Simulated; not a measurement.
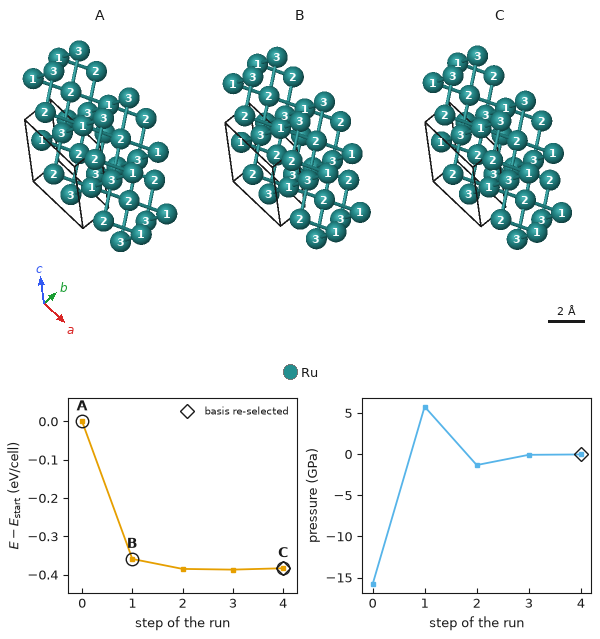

Frames of a relaxation of a crystal of Ru (a generated structure, set up in Im-3m) (coarse preliminary run), marked on the history of the run. A ball-and-stick model of the cell of the calculation, repeated 2 × 2 × 2 with one cell outlined, seen slightly off an axis.

All numbers below come from DFT PBE, scalar-relativistic, plane waves, PAW.

Input file:
```yaml
crystal:
  lattice:
    - [-2.48484252, 2.48484252, 2.48484252]
    - [2.48484252, -2.48484252, 2.48484252]
    - [2.48484252, 2.48484252, -2.48484252]
  atoms:
    - { symbol: Ru, position: [0.0, 0.5, 0.5] }
    - { symbol: Ru, position: [0.5, 0.0, 0.5] }
    - { symbol: Ru, position: [0.5, 0.5, 0.0] }
basis:
  ecutwfc: 420
kpoints:
  mp_grid: { grid: [6, 6, 6] }
hamiltonian:
  xc: pbe
scf:
  occupations: { method: gaussian, width: 0.1 }
  lower_state_search: "off"
output:
  forces: true
  stress: true
  eigenvalues: true
relax:
  adjacent_minimum: "off"
  f_tol: 0.04
  max_steps: 70
  cell: { stress_tol: 0.4 }
```

Command:
```bash
dft run input.yaml --threads 1 --pin off --max-ram 2560MiB --backend cpu --events-out ev --progress --plain --runs-dir out
```

What happens along the run?

Answer. Over 3 accepted moves (4 points after the start) the energy falls by 0.383 eV per cell of the calculation. All forces vanish by symmetry, so only the cell relaxes. The pressure goes from −15.83 to −0.03 GPa. At 1 point the geometry stayed and the basis and grid were re-selected for the new cell (energy shift of 3.6 meV per cell of the calculation at most each time). The atoms keep their places relative to the cell (all moves are under 0.005 Å). Cell: a = b = c 4.304 → 4.136 Å (−3.9 %). Volume −11.2 %. Among the contacts that change: Ru1–Ru2 2.485 → 2.388 Å. The space group stays Im-3m (No. 229). Energy changes below include the shifts from bases selected anew. From step 0 to 1: volume −13.9 %, energy −0.359 eV per cell of the calculation. From step 1 to 4: volume +3.1 %, energy −24.3 meV per cell of the calculation.

The PBE cell relaxation behind this (3 atoms in its input) took 13 s on one thread of Arm Neoverse N1, with a peak memory of 0.31 GiB. The host was shared with other jobs. The program was a development build.
